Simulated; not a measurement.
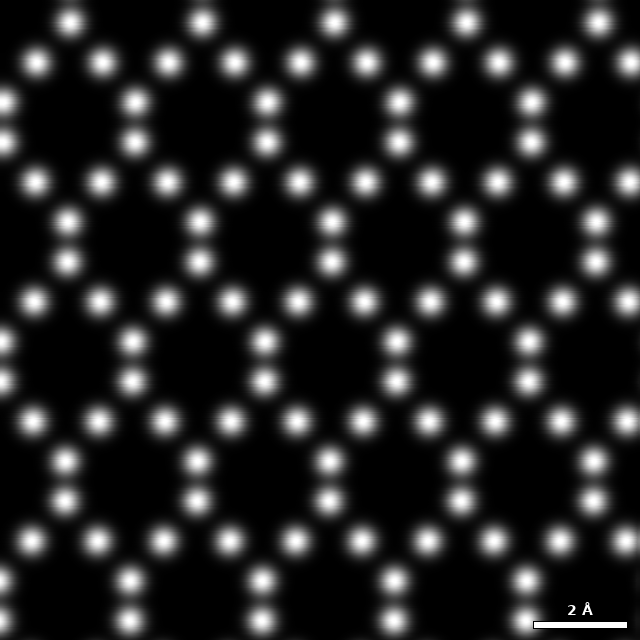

Z-contrast image of Ge (P6_3/mmc, No. 194) along [101]. Simulation: incoherent imaging, intensity Z^1.6 per atom, probe width 0.50 Å, thin sample. A slight drift was added. Model: the input geometry of a calculation; the starting structure was generated, so it need not be a known form of this composition.

Interpret the image.

The columns repeat on a centred rectangular net of 2.89 × 5.23 Å (plane group c2mm). All columns are alike (Ge). The shortest distance between visible columns is 0.87 Å in projection. Along the beam the structure repeats every 10.33 Å (by the cell; the image doesn't show it).

The calculation behind this (4 atoms in its input) took 15 s (wall time) on one thread (processor not recorded). The program was a development build.
